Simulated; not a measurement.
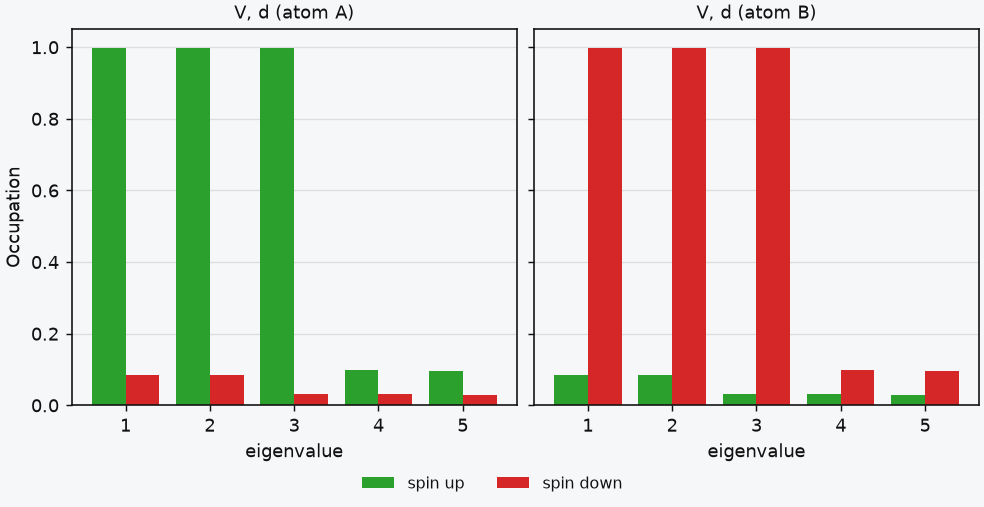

Eigenvalues of the local occupation matrix of the d shell, one panel for each unlike atom (Löwdin-orthogonalised atomic projectors).

System: NaVF$_{3}$, space group Pm-3m (No. 221), 10 atoms in the cell, a structure borrowed from another compound.

```cif
data_structure
_symmetry_space_group_name_H-M 'P 1'
_symmetry_Int_Tables_number 1
_cell_length_a 4.1659
_cell_length_b 4.1659
_cell_length_c 8.3318
_cell_angle_alpha 90.000
_cell_angle_beta 90.000
_cell_angle_gamma 90.000
_cell_volume 144.60
loop_
_atom_site_label
_atom_site_type_symbol
_atom_site_fract_x
_atom_site_fract_y
_atom_site_fract_z
_atom_site_occupancy
V1 V 0.00000 0.00000 0.00000 1
V2 V 0.00000 0.00000 0.50000 1
F1 F 0.50000 0.00000 0.00000 1
F2 F 0.50000 0.00000 0.50000 1
F3 F 0.00000 0.50000 0.00000 1
F4 F 0.00000 0.50000 0.50000 1
F5 F 0.00000 0.00000 0.25000 1
F6 F 0.00000 0.00000 0.75000 1
Na1 Na 0.50000 0.50000 0.25000 1
Na2 Na 0.50000 0.50000 0.75000 1
```

Computed with an electronic-structure code: DFT with PBE, PAW plane waves, Ueff = 5.23 eV on V d, spin-polarised, 6×6×3 k mesh, 420 eV cutoff.

Q: What configuration do these occupations show?

A: Counting eigenvalues over 0.6 as filled, V (atom A) has 3 filled d states (d³), 3 up and 0 down; the eigenvalues sum to 3.4; V (atom B) has 3 filled d states (d³), 0 up and 3 down; the eigenvalues sum to 3.4. The small eigenvalues come from mixing with neighbours' orbitals.

The structure was built from a prototype or by substitution, so it need not be a known phase.

Timing: the run behind this (10 atoms in its input) needed 54 s on 2 threads (processor not recorded). The program was a development build.
